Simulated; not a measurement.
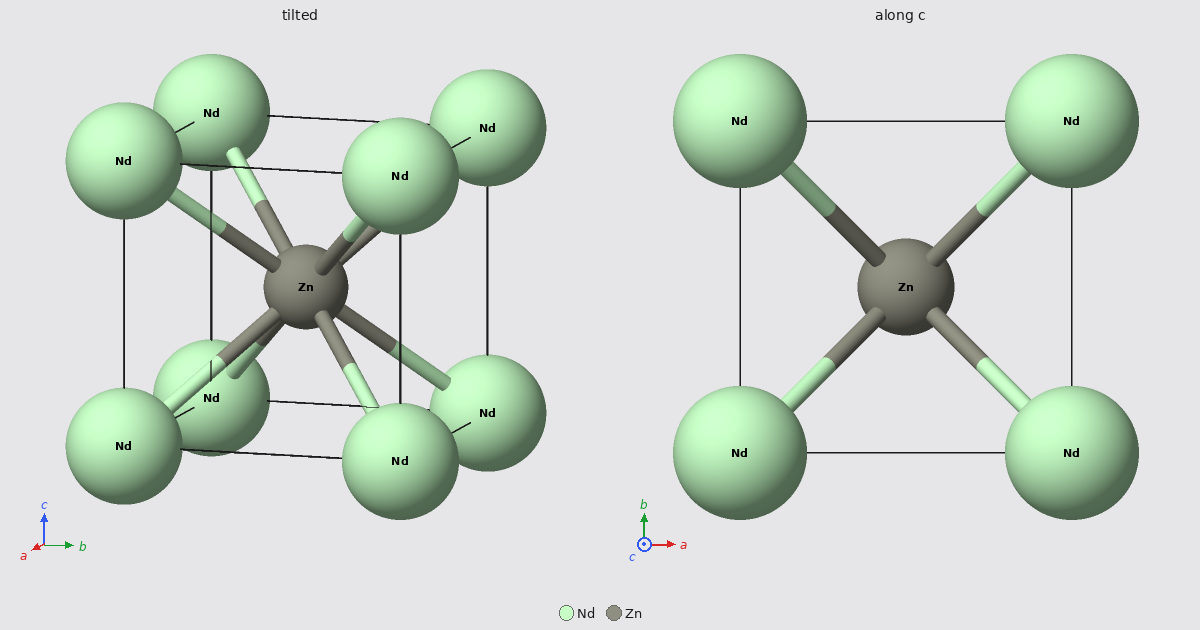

Ball-and-stick drawing of the structure, looking slightly off an axis and along the c axis. The conventional unit cell is outlined; an atom on or near a face, edge or corner is repeated at each equivalent position.

Pairs joined by sticks: Nd–Zn up to 3.56 Å (cut-off distances).

> What is the formula unit?

NdZn. The cell holds 1 Nd, 1 Zn, counting shared atoms by their share.

> Which of the Bravais lattices applies?

Primitive cubic.

> Space group?

Pm-3m (No. 221), with Nd on 1a and Zn on 1b.

> Name the structure type.

Caesium chloride (CsCl, B2) type.

The structure was taken from a structure type known for this compound. The cell was then set to another volume. The program was used for an electronic-structure calculation on it.

The PBE single point behind this (2 atoms in its input) took 53 s (wall time) on 2 threads of Arm Neoverse V1, with a peak memory of 0.53 GiB. The host was shared, so the time is rough. The program was a development build.
